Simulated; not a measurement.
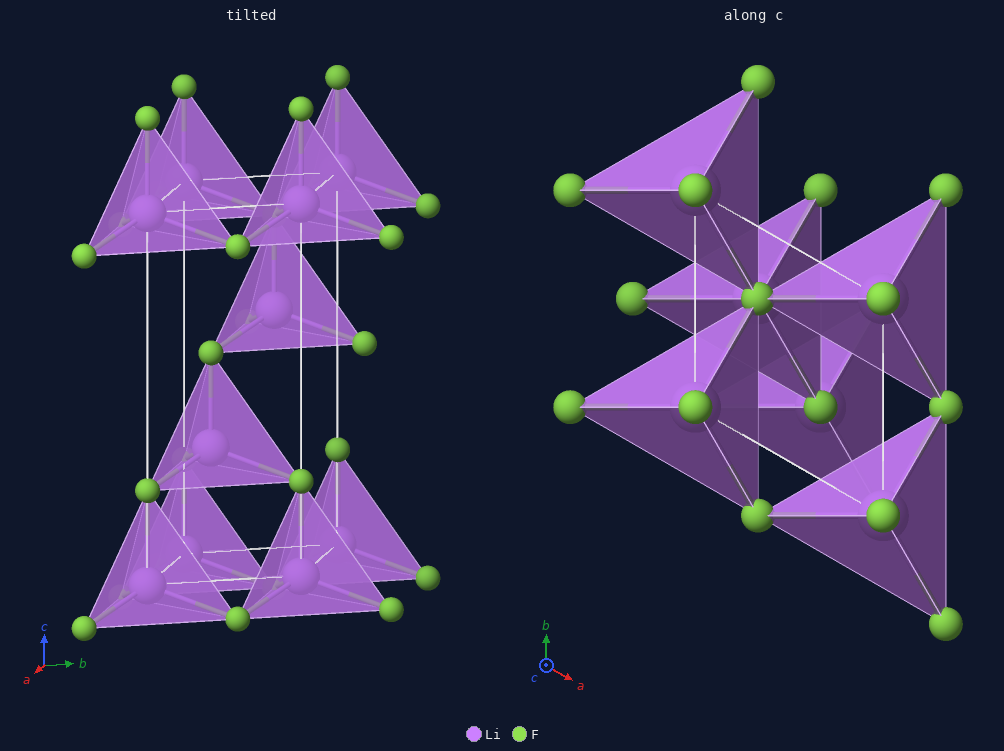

Crystal structure, polyhedral style, seen slightly off an axis and along the c axis. The conventional unit cell is outlined; an atom on or near a face, edge or corner is repeated at each equivalent position. Some atoms of the next cells are drawn as well.

LiF, space group R3m (No. 160), a = 3.033 Å, b = 3.033 Å, c = 7.188 Å, α = 90.00°, β = 90.00°, γ = 120.00°. Starting structure: a structure type filled with these elements by a generator (whether the compound takes this form wasn't checked). The cell was then strained or its atoms displaced on purpose. It went into a calculation with the program.

This one geometry was computed with an electronic-structure code (DFT, plane waves, PAW) at three levels of theory: r2SCAN, HSE06 and PBE. It was relaxed with r2SCAN and then strained.

Which level gives the highest pressure at this volume, and what does that say about its equilibrium volume?

Answer. Highest: PBE (5.2 GPa), which points to the largest equilibrium volume. Lowest, with the smallest volume: r2SCAN (2.1 GPa). Levels within 0.5 GPa of each other can't be told apart.

How does the band gap change with the level of theory?

Answer. PBE: a gap of 8.02 eV, direct; r2SCAN: a gap of 8.76 eV, direct; HSE06: a gap of 10.22 eV, direct.

Collect the results in a table.

Answer.
| level | cutoff (eV) | k-mesh of the run's cell | gap (eV) | pressure (GPa) |
| --- | --- | --- | --- | --- |
| r2SCAN | 500 | 10×10×10 | 8.76 | 2.1 |
| HSE06 | 420 | 8×8×8 | 10.22 | 2.9 |
| PBE | 420 | 10×10×10 | 8.02 | 5.2 |

Gaps are taken on the k-mesh, the band path or extra points of each run.

Wall-clock times with 2 atoms in the input: PBE single point, 1.6 s; r2SCAN single point, 3.4 s; HSE06 single point, 28 s. They ran on 4 threads (processor not recorded). Launch command: `dft run input.yaml --threads 4 --pin off --max-ram 3686MiB --backend cpu --events-out ev --progress --plain --runs-dir out`. The times give a sense of scale, and aren't a controlled comparison. The program was a development build.
